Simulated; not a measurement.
**TaC: density, localisation and related maps**

```
Ta C
1.0
     4.28911    0.00000    0.00000
     0.00000    4.28911    0.00000
     0.00000    0.00000    4.28911
Ta C
4 4
Cartesian
  2.1446 0.0000 0.0000
  0.0000 2.1446 0.0000
  0.0000 0.0000 2.1446
  2.1446 2.1446 2.1446
  0.0000 0.0000 0.0000
  2.1446 2.1446 0.0000
  2.1446 0.0000 2.1446
  0.0000 2.1446 2.1446
```

Space group Fm-3m; a generated structure, not necessarily the stable one; changed on purpose from its base cell (volume × 0.88); computed pressure about 54 GPa in this cell; computed without spin polarisation.

These are results of DFT PBE, scalar-relativistic, plane waves, PAW, not measurements.

The density is the valence pseudo-density of a PAW calculation; it isn't the true density close to the nuclei.

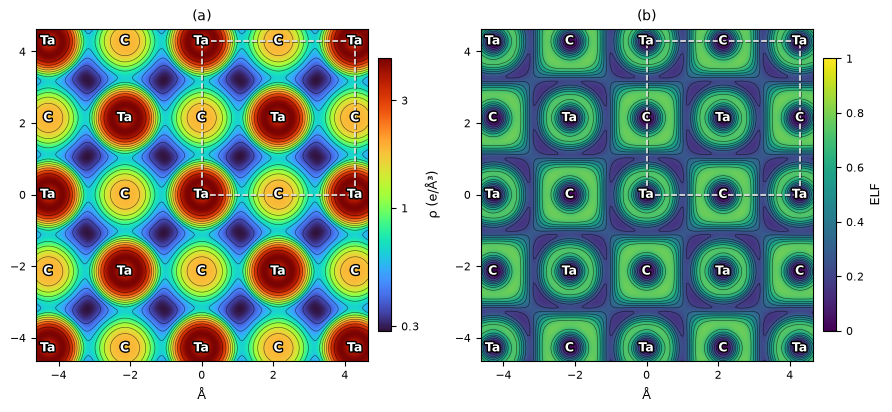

Figure 1. (a) valence electron density; (b) electron localisation function on the (010) plane of the conventional cell.

Question: Interpret the plot.

Answer: The section cuts through Ta and C sites.
Ta–C (2.14 Å): the density is about 0.67 e/Å³ at the midpoint; the ELF peaks at about 0.75 in the valence shell of C, 0.7 Å from its nucleus, and is about 0.25 at the midpoint.
Ta–Ta (3.03 Å): the density is about 0.29 e/Å³ at the midpoint; the ELF is about 0.25 at the midpoint: no shared electron pair shows on this line.
Between the atoms the lowest density in this plane is 0.29 e/Å³.
The features right at Ta lie inside the PAW spheres, where the map follows smoothed inner orbitals and isn't to be read closely.

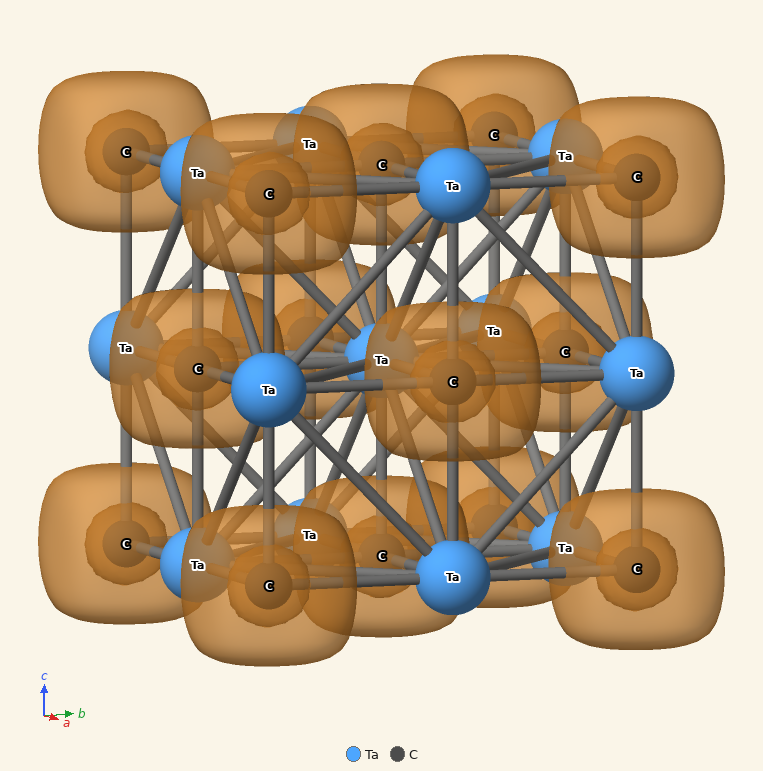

Figure 2. Isosurface of the ELF at 0.6 (orange), seen slightly off an axis. Only the valence region is drawn (cores and ρ < 0.01 e/Å³ removed). Sticks mark near contacts.

Question: Describe the localisation domains.

Answer: The ELF exceeds this value in four regions wrapped around C (the valence shell of each), counted in one cell of 8 atoms. Any copies at cell faces, edges or corners count once.

Question: Metal or insulator at this level of theory?

Answer: It is gapless in this calculation (a metal or semimetal).

Run time: the PBE single point behind this (2 atoms in its input) took 4.4 s on one thread of Arm Neoverse V1, with a peak memory of 0.33 GiB. Launch command: `dft run input.yaml --threads 1 --pin off --max-ram 2560MiB --backend cpu --events-out ev --progress --plain --runs-dir out`. The host was shared with other jobs. The program was a development build.
